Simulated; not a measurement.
Consider Sr3Sn2O7.

Input

```
crystal:
  lattice:
    - [10.4100572071, -2.9099738041, 0.0]
    - [10.4100572071, 2.9099738041, 0.0]
    - [0.0, 0.0, 5.8230574965]
  atoms:
    - { symbol: Sr, position: [0.7551816964, 0.2448183036, 0.7378155003] }
    - { symbol: Sr, position: [0.2448183036, 0.7551816964, 0.2378155003] }
    - { symbol: Sr, position: [0.9480814931, 0.4278153573, 0.7623286217] }
    - { symbol: Sr, position: [0.0519185069, 0.5721846427, 0.2623286217] }
    - { symbol: Sr, position: [0.5721846427, 0.0519185069, 0.7623286217] }
    - { symbol: Sr, position: [0.4278153573, 0.9480814931, 0.2623286217] }
    - { symbol: Sn, position: [0.1524746448, 0.6505768229, 0.7505972108] }
    - { symbol: Sn, position: [0.8475253552, 0.3494231771, 0.2505972108] }
    - { symbol: Sn, position: [0.6505768229, 0.1524746448, 0.2505972108] }
    - { symbol: Sn, position: [0.3494231771, 0.8475253552, 0.7505972108] }
    - { symbol: O, position: [0.3892915328, 0.0041565848, 0.7442563308] }
    - { symbol: O, position: [0.6107084672, 0.9958434152, 0.2442563308] }
    - { symbol: O, position: [0.0041565848, 0.3892915328, 0.2442563308] }
    - { symbol: O, position: [0.9958434152, 0.6107084672, 0.7442563308] }
    - { symbol: O, position: [0.5974618636, 0.6257250572, 0.0143683875] }
    - { symbol: O, position: [0.4025381364, 0.3742749428, 0.5143683875] }
    - { symbol: O, position: [0.6257250572, 0.5974618636, 0.5143683875] }
    - { symbol: O, position: [0.3742749428, 0.4025381364, 0.0143683875] }
    - { symbol: O, position: [0.0693642933, 0.0971323011, 0.986765412] }
    - { symbol: O, position: [0.9306357067, 0.9028676989, 0.486765412] }
    - { symbol: O, position: [0.3224091059, 0.6775908941, 0.7578532917] }
    - { symbol: O, position: [0.6775908941, 0.3224091059, 0.2578532917] }
    - { symbol: O, position: [0.9028676989, 0.9306357067, 0.986765412] }
    - { symbol: O, position: [0.0971323011, 0.0693642933, 0.486765412] }
basis:
  ecutwfc: 420
  xc_grid: 2
kpoints:
  mp_grid: { grid: [6, 6, 6] }
hamiltonian:
  xc: pbe
scf:
  occupations: { method: fixed }
output:
  forces: true
  stress: true
  eigenvalues: true
  polarization: {}
  write_density: true
  write_potential: true
  elf: true
  volumetric_format: npy
```

Run with:

```sh
dft run input.yaml --threads 8 --pin off --max-ram 22528MiB --backend cpu --events-out ev --progress --plain --runs-dir out
```

Below, planes, directions and counts refer to the conventional cell (a = 20.82 Å, b = 5.82 Å, c = 5.82 Å, α = 90.00°, β = 90.00°, γ = 90.00°).

Space group Cmc2₁; a generated structure, not necessarily the stable one.

Computed with an electronic-structure code, DFT PBE, scalar-relativistic, plane waves, PAW.

Question: What can the converged valence pseudo-density and electron localisation function tell about the bonding?

Answer: Sn–O (2.07 Å): ρ is about 0.66 e/Å³ halfway; the ELF peaks at about 0.80 in the valence shell of O, 0.6 Å from its nucleus, and is about 0.25 at the midpoint: no shared electron pair shows on this line.
Sr–O (2.44 Å): ρ is about 0.29 e/Å³ halfway; the ELF peaks at about 0.80 in the valence shell of O, 0.6 Å from its nucleus, and drops to about 0.10 between the two atoms: an ionic contact with no shared pair.
Sr–O (2.52 Å): the density is about 0.25 e/Å³ at the midpoint; the ELF is about 0.10 at the midpoint: a closed-shell, largely ionic contact.

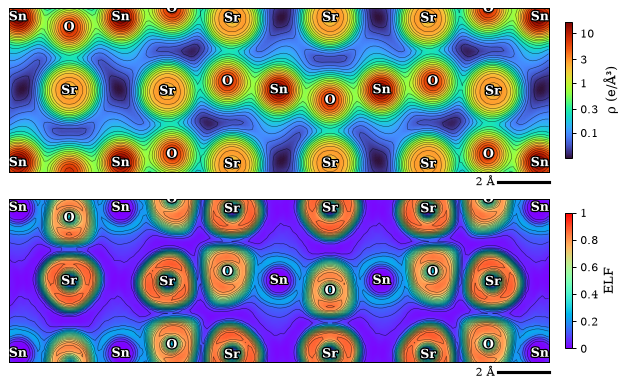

Computed valence pseudo-density and electron localisation function on the (001) plane of the conventional cell, in this order. 

The density is the valence pseudo-density of a PAW calculation; it isn't the true density close to the nuclei.

Run time: a run of the PBE single point behind this (24 atoms in its input) took 1.9 min (wall time) on 8 threads of Intel Xeon Platinum 8259CL (Skylake/Cascade Lake), with a peak memory of 4.6 GiB. The host was shared, and the program was a development build.
